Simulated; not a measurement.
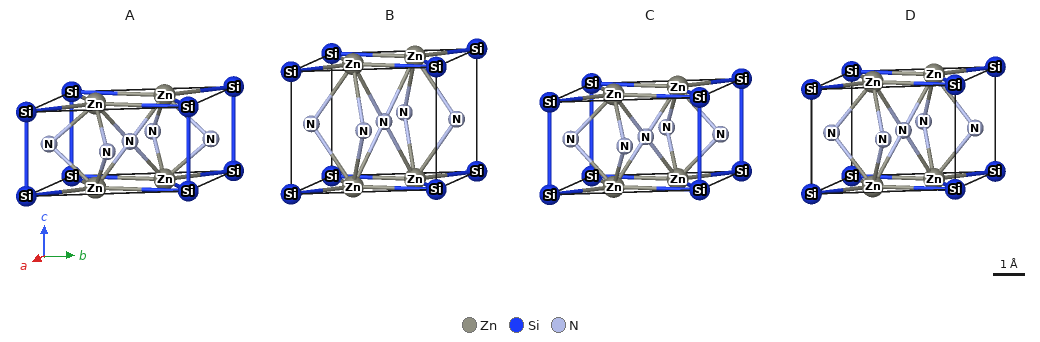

4 geometries from one relaxation of a crystal of Zn$_{2}$SiN$_{3}$ (a generated structure, set up in P6/mmm) (coarse preliminary run), in shuffled order. Style: ball-and-stick. Shown: the cell of the calculation, from a free direction.

The calculation used an electronic-structure code, DFT PBE, scalar-relativistic, plane waves, PAW. Settings: plane-wave cutoff 420 eV; k-point mesh 6 × 6 × 4; occupations gaussian; smearing width 0.1 eV; no spin polarisation; cell and atoms relaxed; force threshold 0.04 eV/Å; at most 70 steps.

Put them in the order of the run, from the start to the converged end.

B, D, C, A. They are steps 0, 3, 5, 14, at +3.138 eV per cell of the calculation, +1.294 eV per cell of the calculation, +0.390 eV per cell of the calculation relative to the last. The atoms keep their places relative to the cell (all moves are under 0.005 Å). The drawn cell changes as follows: a = b 4.866 → 5.426 Å (+11.5 %), c 4.010 → 2.756 Å (−31.3 %); the volume changes by −14.5 %. Among the contacts that change: Si–Si 4.010 → 2.756 Å, N–Zn 2.448 → 2.086 Å, Si–Zn 2.810 → 3.133 Å. The space group stays P6/mmm (No. 191). Over 11 accepted moves (14 points after the start) the energy falls by 3.138 eV per cell of the calculation. All forces vanish by symmetry, so only the cell relaxes. The pressure goes from −14.68 to 0.06 GPa. The line search rejected the trial step at point 12 of the run, counted from 0. The SCF was repeated twice at an unchanged geometry on a basis and grid sized afresh for the cell, which shifted the energy by 36.6 meV per cell of the calculation at most.

Limits of the set-up: the k-point mesh may be coarse for a cell with partly filled bands.

Run time: the PBE cell relaxation behind this (6 atoms in its input) took 63 s of wall time on one thread of Arm Neoverse V1, with a peak memory of 0.37 GiB. The command was `dft run input.yaml --threads 1 --pin off --max-ram 2560MiB --backend cpu --events-out ev --progress --plain --runs-dir out`. The host was shared with other jobs. The program was a development build.
